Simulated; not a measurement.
# TaN/SiC/TaN: conductance against the thickness of the layer

Wanted: T(E), the conductance and its decay constant for TaN/SiC/TaN. Both electrodes are TaN rock salt(111); the barrier is SiC wurtzite(0001) (whole bilayers). In the first transport cell, after relaxation, the nearest pair of electrode and barrier is Ta–C at 2.16 Å, along the normal, at the lower face and Ta–C at 2.63 Å, along the normal, at the upper one. All share a net of side 3.125 Å, which strains the lower electrode by +0.0 % and the barrier by +1.1 %, against typed lattice constants near PBE's. The first steps treat the bulk electrodes alone.

Method: PBE DFT, plane waves, PAW files, in the first sound run; inputs show where later runs differ.

### 1. The starting structure

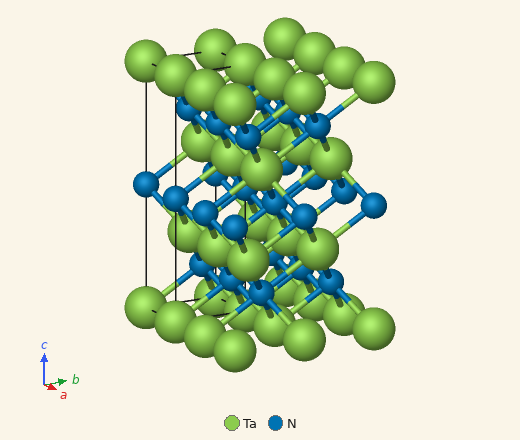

Start, viewed slightly off an axis; tantalum green, nitrogen blue. 3×2×1 cells are drawn. Bonds to atoms that aren't drawn are left out. Some periodic images of atoms are drawn too.

### 2. The strained electrode

The electrode is held to the junction's net and relaxed along the normal; its spacing is used for the ideal lead layers.

Input file input.yaml:

```yaml
crystal:
  lattice:
    - [3.125, 0.0, 0.0]
    - [-1.5625, 2.7063293868, 0.0]
    - [0.0, 0.0, 7.6563709557]
  atoms:
    - { symbol: Ta, position: [0.0, 0.0, 0.0] }
    - { symbol: "N", position: [0.3333333333, 0.6666666667, 0.1666666667] }
    - { symbol: Ta, position: [0.6666666667, 0.3333333333, 0.3333333333] }
    - { symbol: "N", position: [0.0, 0.0, 0.5] }
    - { symbol: Ta, position: [0.3333333333, 0.6666666667, 0.6666666667] }
    - { symbol: "N", position: [0.6666666667, 0.3333333333, 0.8333333333] }
kpoints:
  mp_grid: { grid: [12, 12, 4] }
scf:
  occupations: { method: fermi_dirac, width: 0.1 }
  max_iter: 150
hamiltonian:
  xc: pbe
relax:
  f_tol: 0.01
  max_steps: 40
  cell: { fix: [a, b, angles] }
```

Command:

```
$ dft run input.yaml --threads 4 --pin off --max-ram 12288MiB --backend cpu --events-out ev --progress --plain --runs-dir out
```

Numbers of over 12 decimals in the logs are rounded to 6 here.

Output:

```text
Engine: dft, aarch64-unknown-linux-gnu
Pseudopotentials: kind: paw
Pseudopotential: Ta, paw, valence charge 13, recommended cutoff 420 eV (normal), Ta.paw
Pseudopotential: N, paw, valence charge 5, recommended cutoff 420 eV (normal), N.paw
Functional definition: PBE
  parameter kappa = 0.804
  parameter beta = 0.066725
  exchange = pbe_x(kappa = kappa, mu = beta*pi^2/3)
  correlation = pbe_c(beta = beta)
Crystal: 6 atoms, lattice volume = 64.752 Å³
Basis set: ecut = 420 eV, 1249 PW (Γ), exchange–correlation on 48×48×108 points (8 copies of the dense FFT grid, shifted against one another)
Bands: 33, of which v1, the nominal top of the filled ones, is band 27 counted from 1 (26 counted from 0)
Symmetry: 36 space group operations
Space group: R-3m (ITA 166), of the structure as read, at distance tolerance 4.0e-5 Å
k-points: 69 of 576
Non-local potential: Ta, projectors of the file, l = 0: 3, l = 1: 2, l = 2: 2, l = 3: 1
Non-local potential: N, projectors of the file, l = 0: 2, l = 1: 2, l = 2: 1
PAW form: soft (Blöchl's): semilocal exchange-correlation on the pseudo side does not see the compensation charge
PAW one-centre angular grid: Ta, 590 points (default); XC on 64 Gauss nodes
PAW one-centre angular grid: N, 110 points (default); XC on 64 Gauss nodes
Initial density: superposition of atomic densities (neutral atoms: chi_scale 0, normalization atom), corrected by the library's trained network
Initial wavefunctions: pseudopotential atomic-orbital guess
Functional: x = pbe(κ = 0.804, μ = 0.219515), c = pbe(β = 0.066725)
SCF iter   1: F=—  HF=-30953.796627 eV  |F-HF|=—  |Δ(HF+E_count)|=         —  Δρ=1.76e-3  dr2=9.64e-4  ethr=1.77e-3  ⟨swp⟩=5.5  Hψ=20017  notcnv=0  defer=12
automatic band count: the SCF goes on with 39 bands, as 33 were too few: the levels above may hold too much charge
preconditioner: auto → Kerker (q_TF=auto, 2.647 Å⁻¹)  [metal: Δε(μ)=0.038 eV  Ē_g=10.864 eV  σ=0.100 eV  W_gap=0.09  n_scr=24 (ndim 8)  ℏωp=25.3 eV  f_vac=0.000  D(μ)=2.42/eV (n_scr^D=24)]
SCF iter   2: F=—  HF=-30953.796590 eV  |F-HF|=—  |Δ(HF+E_count)|=   3.73e-5  Δρ=9.58e-4  dr2=2.17e-4  ethr=1.79e-6  ⟨swp⟩=2.1  Hψ=5112  notcnv=0  defer=11
SCF iter   3: F=—  HF=-30953.796950 eV  |F-HF|=—  |Δ(HF+E_count)|=   3.61e-4  Δρ=1.79e-4  dr2=1.54e-5  ethr=4.01e-7  ⟨swp⟩=2.0  Hψ=3438  notcnv=0  defer=11
SCF iter   4: F=—  HF=-30953.796990 eV  |F-HF|=—  |Δ(HF+E_count)|=   3.97e-5  Δρ=5.21e-5  dr2=1.12e-6  ethr=2.85e-8  ⟨swp⟩=2.3  Hψ=3474  notcnv=0  defer=11
iter 5 did not close the SCF: its close was put off for the readings that it lacked (scf_convergence_deferred on its scf_iter line)
SCF iter   5: F=-30953.796990 eV  HF=-30953.796990 eV  |F-HF|=8.72e-9  |Δ(HF+E_count)|=   2.25e-7  Δρ=6.37e-6  dr2=1.29e-8  ethr=2.07e-9  ⟨swp⟩=2.9  Hψ=4742  notcnv=0  defer=11
SCF iter   6: F=-30953.796990 eV  HF=-30953.796990 eV  |F-HF|=1.56e-10  |Δ(HF+E_count)|=   1.07e-8  Δρ=1.04e-6  dr2=2.74e-10  ethr=2.39e-11  ⟨swp⟩=2.0  Hψ=7685  notcnv=0
SCF 1 converged in 6 iterations: F = -30953.796990 eV  dr2 = 2.74e-10
  greatest PAW one-centre occupation: 0.999 electrons in one spin orbital (limit 2), on the Ta atom at site 4 (counted from 0), in its partial waves of l = 0
relax step   1: F+E_penalty+E_count = -30953.79699038 eV  Δ(F+E_penalty+E_count) = +0.000e0 eV  max|allowed force component| = 4.042e-27 eV/Å  Δτ_max = 0.0000 Å  P = -0.510 GPa  Ω = 64.752 Å³  fix = [a, b, alpha, beta, gamma]  reactions: a -0.257, b -0.257 GPa  (6 SCF iters, dr2 threshold 1.00e-7 eV, accepted)
Crystal: 6 atoms, lattice volume = 64.537 Å³
Bands: 39, of which v1, the nominal top of the filled ones, is band 27 counted from 1 (26 counted from 0)
Initial density: handed on by an earlier stage of this run
Initial wavefunctions: those handed on with the density
iter 1 solved again at ethr=5.65e-7 eV; its pass at ethr=3.10e-3 eV (dr2=3.05e-4 eV) is discarded
SCF iter   1: F=—  HF=-30953.798107 eV  |F-HF|=—  |Δ(HF+E_count)|=         —  Δρ=7.00e-4  dr2=3.19e-4  ethr=5.65e-7  ⟨swp⟩=2.5  Hψ=11198  notcnv=0
preconditioner: auto → Kerker (q_TF=auto, 2.648 Å⁻¹)  [metal: Δε(μ)=0.031 eV  Ē_g=10.907 eV  σ=0.100 eV  W_gap=0.08  n_scr=24 (ndim 8)  ℏωp=25.3 eV  f_vac=0.000  D(μ)=2.40/eV (n_scr^D=24)]
SCF iter   2: F=—  HF=-30953.798096 eV  |F-HF|=—  |Δ(HF+E_count)|=   1.11e-5  Δρ=3.39e-4  dr2=8.31e-5  ethr=5.65e-7  ⟨swp⟩=1.6  Hψ=2751  notcnv=0
SCF iter   3: F=—  HF=-30953.798069 eV  |F-HF|=—  |Δ(HF+E_count)|=   2.66e-5  Δρ=6.69e-5  dr2=3.70e-6  ethr=1.54e-7  ⟨swp⟩=2.5  Hψ=3419  notcnv=0
iter 4 did not close the SCF: its close was put off for the readings that it lacked (scf_convergence_deferred on its scf_iter line)
SCF iter   4: F=-30953.798068 eV  HF=-30953.798068 eV  |F-HF|=3.60e-8  |Δ(HF+E_count)|=   1.06e-6  Δρ=1.60e-5  dr2=9.89e-8  ethr=6.84e-9  ⟨swp⟩=2.5  Hψ=3903  notcnv=0
iter 5 did not close the SCF: its close was put off for the readings that it lacked (scf_convergence_deferred on its scf_iter line)
SCF iter   5: F=-30953.798068 eV  HF=-30953.798068 eV  |F-HF|=1.27e-10  |Δ(HF+E_count)|=   4.49e-9  Δρ=1.94e-6  dr2=1.57e-9  ethr=1.83e-10  ⟨swp⟩=2.2  Hψ=3626  notcnv=0
SCF iter   6: F=-30953.798068 eV  HF=-30953.798068 eV  |F-HF|=3.27e-11  |Δ(HF+E_count)|=  2.87e-10  Δρ=2.02e-7  dr2=2.11e-11  ethr=2.91e-12  ⟨swp⟩=1.0  Hψ=6745  notcnv=0
SCF 2 converged in 6 iterations: F = -30953.798068 eV  dr2 = 2.11e-11
relax step   2: F+E_penalty+E_count = -30953.79806828 eV  Δ(F+E_penalty+E_count) = -1.078e-3 eV  max|allowed force component| = 3.888e-27 eV/Å  Δτ_max = 0.0000 Å  P = +0.596 GPa  Ω = 64.537 Å³  energy of the carried Pulay correction = +6.702e-4 eV  fix = [a, b, alpha, beta, gamma]  reactions: a +0.687, b +0.687 GPa  (6 SCF iters, dr2 threshold 6.00e-7 eV, accepted)
Crystal: 6 atoms, lattice volume = 64.600 Å³
iter 1 solved again at ethr=4.87e-8 eV; its pass at ethr=3.10e-3 eV (dr2=2.63e-5 eV) is discarded
SCF iter   1: F=—  HF=-30953.797909 eV  |F-HF|=—  |Δ(HF+E_count)|=         —  Δρ=2.04e-4  dr2=2.73e-5  ethr=4.87e-8  ⟨swp⟩=2.5  Hψ=10875  notcnv=0
preconditioner: auto → Kerker (q_TF=auto, 2.648 Å⁻¹)  [metal: Δε(μ)=0.028 eV  Ē_g=10.895 eV  σ=0.100 eV  W_gap=0.07  n_scr=24 (ndim 8)  ℏωp=25.3 eV  f_vac=0.000  D(μ)=2.40/eV (n_scr^D=24)]
SCF iter   2: F=—  HF=-30953.797956 eV  |F-HF|=—  |Δ(HF+E_count)|=   4.72e-5  Δρ=9.88e-5  dr2=7.07e-6  ethr=4.87e-8  ⟨swp⟩=1.6  Hψ=2765  notcnv=0
iter 3 did not close the SCF: its close was put off for the readings that it lacked (scf_convergence_deferred on its scf_iter line)
SCF iter   3: F=-30953.797954 eV  HF=-30953.797954 eV  |F-HF|=1.69e-7  |Δ(HF+E_count)|=   2.26e-6  Δρ=1.96e-5  dr2=3.19e-7  ethr=1.31e-8  ⟨swp⟩=2.4  Hψ=3396  notcnv=0
iter 4 did not close the SCF: its close was put off for the readings that it lacked (scf_convergence_deferred on its scf_iter line)
SCF iter   4: F=-30953.797954 eV  HF=-30953.797954 eV  |F-HF|=3.06e-9  |Δ(HF+E_count)|=   9.27e-8  Δρ=4.66e-6  dr2=8.43e-9  ethr=5.90e-10  ⟨swp⟩=2.4  Hψ=3881  notcnv=0
iter 5 did not close the SCF: its close was put off for the readings that it lacked (scf_convergence_deferred on its scf_iter line)
SCF iter   5: F=-30953.797954 eV  HF=-30953.797954 eV  |F-HF|=1.82e-11  |Δ(HF+E_count)|=  4.95e-10  Δρ=5.62e-7  dr2=1.33e-10  ethr=1.56e-11  ⟨swp⟩=2.2  Hψ=3645  notcnv=0
SCF iter   6: F=-30953.797954 eV  HF=-30953.797954 eV  |F-HF|=7.28e-12  |Δ(HF+E_count)|=  2.55e-11  Δρ=5.78e-8  dr2=1.56e-12  ethr=1.00e-12  ⟨swp⟩=1.0  Hψ=5660  notcnv=0
SCF 3 converged in 6 iterations: F = -30953.797954 eV  dr2 = 1.56e-12
relax step   3: F+E_penalty+E_count = -30953.79795373 eV  Δ(F+E_penalty+E_count) = +1.146e-4 eV  max|allowed force component| = 1.395e-26 eV/Å  Δτ_max = 0.0000 Å  P = +0.273 GPa  Ω = 64.600 Å³  energy of the carried Pulay correction = +4.756e-4 eV  fix = [a, b, alpha, beta, gamma]  reactions: a +0.412, b +0.412 GPa  (6 SCF iters, dr2 threshold 4.32e-7 eV, accepted)
Initial wavefunctions: pseudopotential atomic-orbital guess (no wavefunctions were taken with the density)
iter 1 solved again at ethr=4.61e-8 eV; its pass at ethr=3.10e-3 eV (dr2=2.49e-5 eV) is discarded
SCF iter   1: F=—  HF=-30953.797526 eV  |F-HF|=—  |Δ(HF+E_count)|=         —  Δρ=1.38e-5  dr2=1.59e-8  ethr=4.61e-8  ⟨swp⟩=3.2  Hψ=17503  notcnv=0
preconditioner: auto → Kerker (q_TF=auto, 2.648 Å⁻¹)  [metal: Δε(μ)=0.027 eV  Ē_g=10.896 eV  σ=0.100 eV  W_gap=0.07  n_scr=24 (ndim 8)  ℏωp=25.3 eV  f_vac=0.000  D(μ)=2.40/eV (n_scr^D=24)]
SCF iter   2: F=—  HF=-30953.797576 eV  |F-HF|=—  |Δ(HF+E_count)|=   5.00e-5  Δρ=7.55e-6  dr2=4.06e-9  ethr=2.94e-11  ⟨swp⟩=2.3  Hψ=4690  notcnv=0
SCF iter   3: F=—  HF=-30953.797576 eV  |F-HF|=—  |Δ(HF+E_count)|=   1.36e-8  Δρ=6.52e-7  dr2=1.06e-10  ethr=7.51e-12  ⟨swp⟩=2.0  Hψ=3730  notcnv=0
iter 4 did not close the SCF: its close was put off for the readings that it lacked (scf_convergence_deferred on its scf_iter line)
SCF iter   4: F=-30953.797576 eV  HF=-30953.797576 eV  |F-HF|=1.46e-11  |Δ(HF+E_count)|=  7.28e-11  Δρ=1.48e-7  dr2=2.93e-12  ethr=1.00e-12  ⟨swp⟩=1.0  Hψ=2691  notcnv=0
iter 5 did not close the SCF: its close was put off for the readings that it lacked (scf_convergence_deferred on its scf_iter line)
SCF iter   5: F=-30953.797576 eV  HF=-30953.797576 eV  |F-HF|=1.09e-11  |Δ(HF+E_count)|=  1.82e-11  Δρ=2.35e-8  dr2=2.29e-13  ethr=1.00e-12  ⟨swp⟩=1.0  Hψ=2691  notcnv=0
iter 6 did not close the SCF: its close was put off for the readings that it lacked (scf_convergence_deferred on its scf_iter line)
SCF iter   6: F=-30953.797576 eV  HF=-30953.797576 eV  |F-HF|=7.28e-12  |Δ(HF+E_count)|=  3.64e-12  Δρ=5.87e-9  dr2=1.98e-14  ethr=1.00e-12  ⟨swp⟩=1.0  Hψ=2691  notcnv=0
iter 7 did not close the SCF: its close was put off for the readings that it lacked (scf_convergence_deferred on its scf_iter line)
SCF iter   7: F=-30953.797576 eV  HF=-30953.797576 eV  |F-HF|=7.28e-12  |Δ(HF+E_count)|=    0.00e0  Δρ=2.52e-9  dr2=2.30e-15  ethr=1.00e-12  ⟨swp⟩=1.0  Hψ=2691  notcnv=0
SCF iter   8: F=-30953.797576 eV  HF=-30953.797576 eV  |F-HF|=1.46e-11  |Δ(HF+E_count)|=    0.00e0  Δρ=3.54e-10  dr2=7.09e-17  ethr=1.00e-12  ⟨swp⟩=1.0  Hψ=5660  notcnv=0
SCF 4 converged in 8 iterations: F = -30953.797576 eV  dr2 = 7.09e-17
relax step   4: F+E_penalty+E_count = -30953.79757632 eV  Δ(F+E_penalty+E_count) = +3.774e-4 eV  max|allowed force component| = 3.879e-28 eV/Å  Δτ_max = 0.0000 Å  P = +0.262 GPa  Ω = 64.600 Å³  fix = [a, b, alpha, beta, gamma]  reactions: a +0.406, b +0.406 GPa  stress off target by 2.43e-2 GPa on what of the cell is left free  SCF on the basis re-selected at this cell (its energy is not comparable with the rows above)  (8 SCF iters)
basis re-selected at this cell: Δ(F+E_penalty+E_count) = +3.774e-4 eV, ΔP = -0.011 GPa vs the last step (what re-selecting the basis moved, of the pressure what is left beyond the Pulay correction that the steps carried, after the strain that the cell walked since its last selection, with what the two solves' SCF thresholds leave and, on support functions, any second-order correction that the steps lacked; it is no m [...]
SCF converged after 8 iterations
Free energy (F): -30953.797576 eV
Harris-Foulkes:  -30953.797576 eV  (|F-HF|=1.46e-11)
Internal energy: -30953.717320 eV  (E = F + TS)
E sigma→0 (E₀):  -30953.757448 eV
Entropy (-TS):   -0.080257 eV (-13.376 meV/atom)
Fermi energy:    21.404148 eV
--- Per-component energies (eV) ---
  E_band       = -146.753418
  E_kinetic    = 1501.407392
  E_local      = -1775.215388  (includes V_loc(G=0)·N_el)
  E_nonlocal   = 179.489284
  E_hartree    = 596.340433
  E_xc         = -839.914233
  E_vxc        = -847.326766  (∫ρ·V_xc dr)
  E_paw        = -25572.698512  (= ΣΔE_a)
  E_vpaw       = -397.789273  (= ΣTr[D̂ρ^β])
  E_aug_tail   = 0.000466  (compensation charges beyond the density's cutoff)
  E_ewald      = -5043.126763
  E_smearing   = -0.080257  (= −TS)
  E_closure    = 0.000000  (closes the sum)
  Σ components = -30953.797576   (vs F -30953.797576, Δ=0.00e0)
--- Forces (eV/Å), atoms counted from 1 ---
  atom   1  Ta     0.00000000     0.00000000     0.00000000
  atom   2  N      0.00000000     0.00000000     0.00000000
  atom   3  Ta     0.00000000     0.00000000    -0.00000000
  atom   4  N      0.00000000    -0.00000000     0.00000000
  atom   5  Ta     0.00000000     0.00000000     0.00000000
  atom   6  N     -0.00000000     0.00000000     0.00000000
  max |Σ_I F_I| component: 1.73e-28 eV/Å
--- Stress (GPa, compression-positive) ---
        0.405565      -0.000000       0.000000
       -0.000000       0.405565      -0.000000
        0.000000      -0.000000      -0.024333
  P = ⅓ Tr σ = 0.2623 GPa (2.623 kbar)
--- Relaxed structure (3 steps of the walk, 3 accepted, 1 SCFs on fresh bases) ---
  F+E_penalty+E_count = -30953.79757632 eV   max|allowed force component| = 3.879e-28 eV/Å   (the final SCF, on the basis selected at the relaxed cell)
  cell:  # Å, volume = 64.5995 Å³
    - [3.125000, 0, 0]
    - [-1.562500, 2.706329, 0]
    - [0, 0, 7.638333]
  atoms:
    - { symbol: Ta, position: [0, 0, 0] }
    - { symbol: N, position: [0.333333, 0.666667, 0.166667] }
    - { symbol: Ta, position: [0.666667, 0.333333, 0.333333] }
    - { symbol: N, position: [0, 0, 0.5] }
    - { symbol: Ta, position: [0.333333, 0.666667, 0.666667] }
    - { symbol: N, position: [0.666667, 0.333333, 0.833333] }
```

Elapsed: 8.1 s, on 4 threads of Arm Neoverse V1, shared host; peak memory 0.46 GiB; 31 s of CPU time.

The steps of the relaxation:

```tsv
step	energy less that of the first step (eV)	largest force component (eV/Å)	pressure (GPa)	volume (Å³)
1	0.0000	0.0000	-0.51	64.75
2	-0.0011	0.0000	0.60	64.54
3	-0.0010	0.0000	0.27	64.60
4*	-0.0006	0.0000	0.26	64.60
```

Relaxation steps marked * repeat the geometry before them on a plane-wave basis chosen anew for their cell, so energy and pressure can jump there.

The run keeps the 36 symmetry operations that it works with, so distortions that break them were not tested.

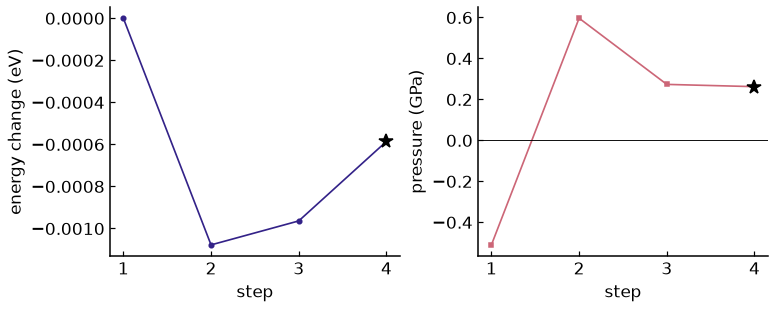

Energy and pressure along the relaxation. Stars mark steps on a basis chosen anew.

```tsv
cell as run	before	after	change
a (Å)	3.125	3.125	-0.0 %
b (Å)	3.125	3.125	-0.0 %
c (Å)	7.656	7.638	-0.2 %
volume (Å³/atom)	10.79	10.77	-0.2 %
```

The relaxed structure:

```xyz
6
Lattice="3.1250 0.0000 0.0000 -1.5625 2.7063 0.0000 0.0000 0.0000 7.6383" Properties=species:S:1:pos:R:3 pbc="T T T"
Ta    0.0000    0.0000    0.0000
N     0.0000    1.8042    1.2731
Ta    1.5625    0.9021    2.5461
N     0.0000    0.0000    3.8192
Ta    0.0000    1.8042    5.0922
N     1.5625    0.9021    6.3653
```

Numbers from this step:

- free energy: -30953.7976 eV
- Fermi energy: 21.40 eV
- pressure: 0.2623 GPa

The cell shrank by 0.2 % in volume.

(Continued in part 2 of 6.)

[Logs are printed without paths, hosts, clocks, repeated set-up lines and the standing remarks that a program may print on its own settings, such as how far it seeks lower states.]

[Hosts, paths, dates, database ids (printed as entryN), source tags and the programs' standing remarks are cut or masked in the printed files.]
